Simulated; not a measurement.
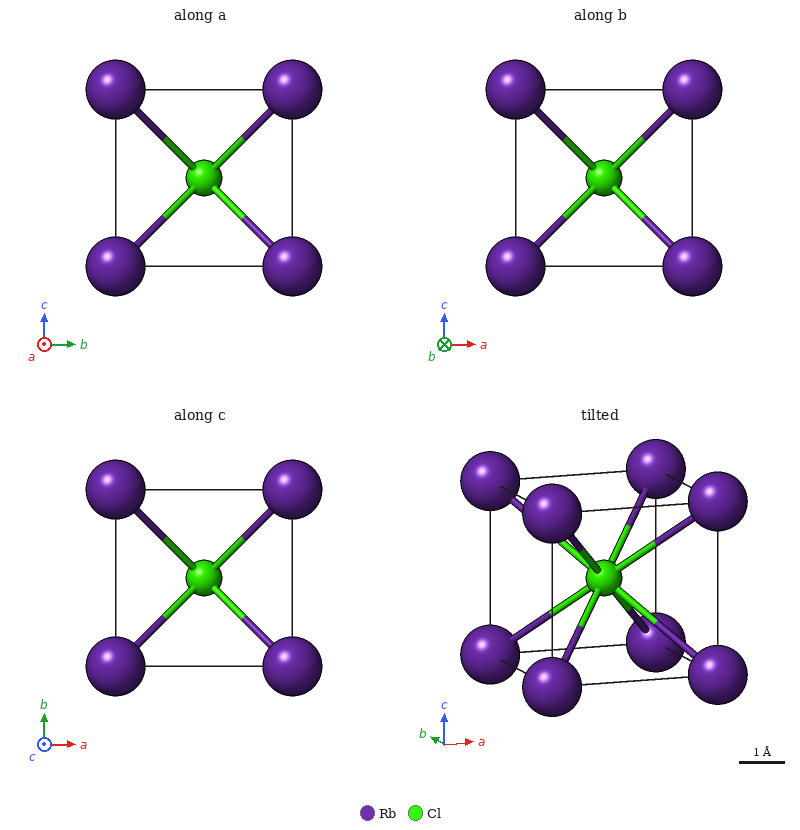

Ball-and-stick drawing of the structure, looking along the a axis, along the b axis, along the c axis and slightly off an axis. Thin lines show the conventional unit cell, with boundary atoms drawn in all their periodic places.

Lattice parameters: a = 3.970 Å, b = 3.970 Å, c = 3.970 Å, α = 90.00°, β = 90.00°, γ = 90.00°.

Convert the drawing into a table of Wyckoff sites.

Answer. Space group Pm-3m (No. 221).
```csv
atom,site,x,y,z
Rb,1a,0.0000,0.0000,0.0000
Cl,1b,0.5000,0.5000,0.5000
```

The cell started as a structure type filled with these elements by a generator (whether the compound takes this form wasn't checked). It is drawn as it came out of a relaxation with DFT, HSE06, plane waves, PAW.

Run time: the HSE06 relaxation behind this (2 atoms in its input) needed 35 s of wall time on 2 threads (processor not recorded). The program was a development build.
